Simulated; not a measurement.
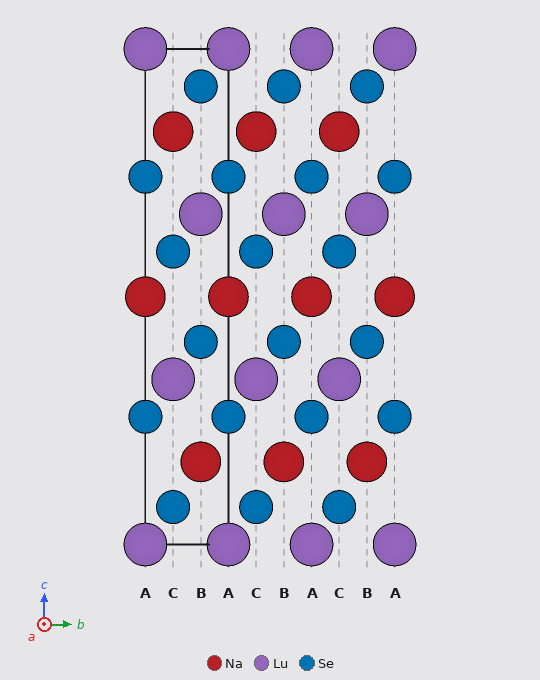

The picture looks along a close-packed row of the hexagonal mesh; c points upwards. The dashed lines mark the three columns A (0, 0), B (1/3, 2/3) and C (2/3, 1/3). The sequence starts with the first layer at or above the cell's origin.

NaLuSe₂ (space group R-3m, No. 166). Coordinates: the end point of a relaxation with DFT PBEsol, scalar-relativistic, plane waves, PAW; the starting structure was generated, so it need not be a known form of this composition.

Read off the stacking sequence over one period.

Lu(A) – Se(C) – Na(B) – Se(A) – Lu(C) – Se(B) – Na(A) – Se(C) – Lu(B) – Se(A) – Na(C) – Se(B) (twelve layers in 20.70 Å).

How are the Se layers alone stacked?

Se layers alone: CABCAB, the cubic close-packed type.

Which positions between or in the Se layers do the other atoms fill?

Na: three octahedral sites; Lu: three octahedral sites, counted in one hexagonal cell.

What short polytype symbol fits?

Polytype symbol O3, Delmas's symbol (site of Na and number of slabs in the repeat).

Run time: the PBEsol cell relaxation behind this (4 atoms in its input) took 1.7 min on 4 threads (processor not recorded). The program was a development build.
